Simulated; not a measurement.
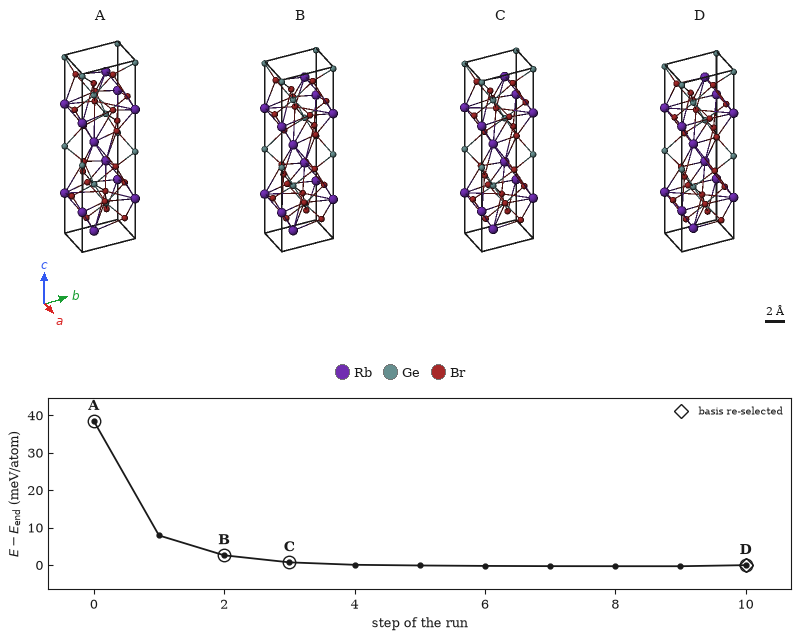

Frames of a relaxation of a crystal of RbGeBr3 (built on the NaNbO3-161 type type), marked on the history of the run. The picture is a ball-and-stick view of the conventional cell (3 times the calculation's cell), seen slightly off an axis. Lengths and directions refer to the drawn axes.

Computed with DFT, PBEsol, plane waves, PAW.

Input
```yaml
crystal:
  lattice:
    - [3.95175168, 2.2815449, 6.64237022]
    - [-3.95175168, 2.2815449, 6.64237022]
    - [0.0, -4.56308979, 6.64237022]
  atoms:
    - { symbol: Rb, position: [0.72434211, 0.72434211, 0.72434211] }
    - { symbol: Rb, position: [0.22434211, 0.22434211, 0.22434211] }
    - { symbol: Ge, position: [0.9870835, 0.9870835, 0.9870835] }
    - { symbol: Ge, position: [0.4870835, 0.4870835, 0.4870835] }
    - { symbol: Br, position: [0.75794767, 0.32719255, 0.17493517] }
    - { symbol: Br, position: [0.17493517, 0.75794767, 0.32719255] }
    - { symbol: Br, position: [0.32719255, 0.17493517, 0.75794767] }
    - { symbol: Br, position: [0.82719255, 0.25794767, 0.67493517] }
    - { symbol: Br, position: [0.25794767, 0.67493517, 0.82719255] }
    - { symbol: Br, position: [0.67493517, 0.82719255, 0.25794767] }
kpoints:
  mp_grid: { grid: [4, 4, 4] }
hamiltonian:
  xc: pbesol
scf:
  occupations: { method: fermi_dirac, width: 0.03 }
relax:
  f_tol: 0.01
  cell: {}
  max_steps: 120
```

Run as
```bash
dft run input.yaml --threads 4 --pin off --max-ram 4608MiB --backend cpu --events-out ev --progress --plain --runs-dir out
```

What happens along the run?

Answer. After 9 accepted moves (10 points after the start) the energy has fallen by 38.5 meV per atom. The largest force component goes from 0.35 to 0.0044 eV/Å. Pressure: −1.96 GPa at the start and 0.03 GPa at the end. At 1 point the geometry stayed and the basis and grid were re-selected for the new cell (energy shift of 0.3 meV per atom at most each time). The largest moves relative to the cell, 0.35 Å, are those of Rb1 and Rb2. Rb1 goes along +c. By element the largest moves are Rb 0.35 Å, Br 0.29 Å, Ge 0.02 Å. Cell: a = b 7.904 → 7.725 Å (−2.3 %), c 19.927 → 18.848 Å (−5.4 %). Volume −9.6 %. Near-neighbour distances that change, for instance: Rb1–Br10 4.574 → 3.896 Å, Rb1–Br5 4.590 → 4.205 Å, Rb1–Br10 (another image) 3.598 → 3.841 Å, Ge3–Br5 3.060 → 2.880 Å. Bond angles that change, for instance: Br5–Rb1–Br10 138.1° → 125.2°, Rb1–Br10–Rb2 107.5° → 95.5°, Rb2–Br10–Ge3 107.0° → 98.7°. The space group stays R3c (No. 161). Cost: 73 s on 4 threads of Intel(R) Xeon(R) Platinum 8259CL CPU @ 2.50GHz (Skylake/Cascade Lake), with other jobs on the host, peak memory 0.91 GiB. Energy changes below include the shifts from bases selected anew. From step 0 to 2: Br atoms move most (0.17 Å), volume −9.1 %, energy −35.9 meV per atom. From step 2 to 3: Rb atoms move most (0.16 Å), volume −0.6 %, energy −1.9 meV per atom. From step 3 to 10: Rb atoms move most (0.13 Å), energy −0.7 meV per atom.

```json
{"step": "0", "E − E(0), meV/atom": "0.00", "largest force component, eV/Å": "0.3471", "pressure, GPa": "-1.96", "volume, Å³/atom": "35.933", "note": ""}
{"step": "1", "E − E(0), meV/atom": "-30.59", "largest force component, eV/Å": "0.1524", "pressure, GPa": "-0.63", "volume, Å³/atom": "33.786", "note": ""}
{"step": "2", "E − E(0), meV/atom": "-35.89", "largest force component, eV/Å": "0.0523", "pressure, GPa": "0.34", "volume, Å³/atom": "32.654", "note": ""}
{"step": "3", "E − E(0), meV/atom": "-37.77", "largest force component, eV/Å": "0.0778", "pressure, GPa": "-0.06", "volume, Å³/atom": "32.451", "note": ""}
{"step": "4", "E − E(0), meV/atom": "-38.43", "largest force component, eV/Å": "0.0314", "pressure, GPa": "0.00", "volume, Å³/atom": "32.485", "note": ""}
{"step": "5", "E − E(0), meV/atom": "-38.61", "largest force component, eV/Å": "0.0140", "pressure, GPa": "0.05", "volume, Å³/atom": "32.581", "note": ""}
{"step": "6", "E − E(0), meV/atom": "-38.73", "largest force component, eV/Å": "0.0081", "pressure, GPa": "0.03", "volume, Å³/atom": "32.555", "note": ""}
{"step": "7", "E − E(0), meV/atom": "-38.79", "largest force component, eV/Å": "0.0045", "pressure, GPa": "0.01", "volume, Å³/atom": "32.554", "note": ""}
{"step": "8", "E − E(0), meV/atom": "-38.80", "largest force component, eV/Å": "0.0035", "pressure, GPa": "-0.04", "volume, Å³/atom": "32.581", "note": ""}
{"step": "9", "E − E(0), meV/atom": "-38.81", "largest force component, eV/Å": "0.0044", "pressure, GPa": "0.03", "volume, Å³/atom": "32.473", "note": ""}
{"step": "10", "E − E(0), meV/atom": "-38.52", "largest force component, eV/Å": "0.0044", "pressure, GPa": "0.03", "volume, Å³/atom": "32.473", "note": "same geometry, new basis"}
```
